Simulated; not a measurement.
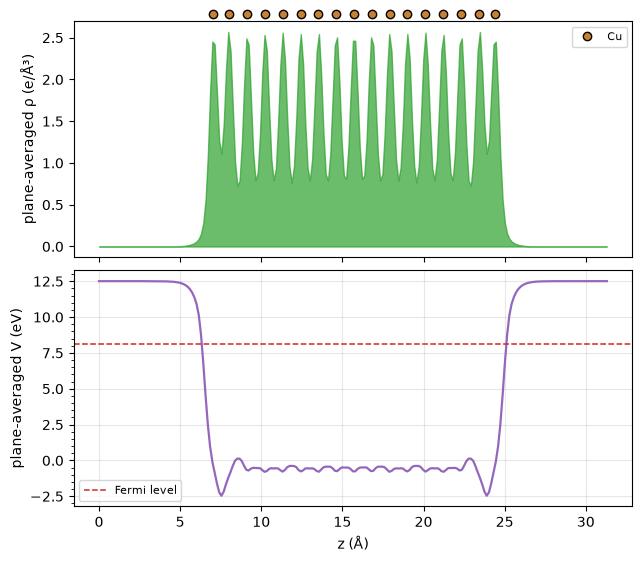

Figure 1: Cu (slab). Plane average of the electrostatic potential (local pseudopotential plus Hartree) felt by an electron and of the valence electron density across the slab. Circles mark the heights of the atoms.

Computed without spin polarisation.

Level of theory: DFT PBE, scalar-relativistic, plane waves, PAW.

In a PAW calculation such maps are meaningful between the atoms, not at the nuclei.

Q: Read off the work function of this surface.

A: The potential is flat in the vacuum, 4.40 eV above the Fermi level; this is the work function, the same on both faces.

Q: How thick is the slab, and how wide the vacuum?

A: The outermost nuclei are 17.4 Å apart, in 17 atomic planes; the rest of the cell's height, 14.1 Å, is vacuum.

The PBE relaxation behind this (17 atoms in its input) took 6.5 min of wall time on 8 threads of Arm Neoverse N1, with a peak memory of 5.2 GiB. The host was shared with other jobs. The program was a development build.
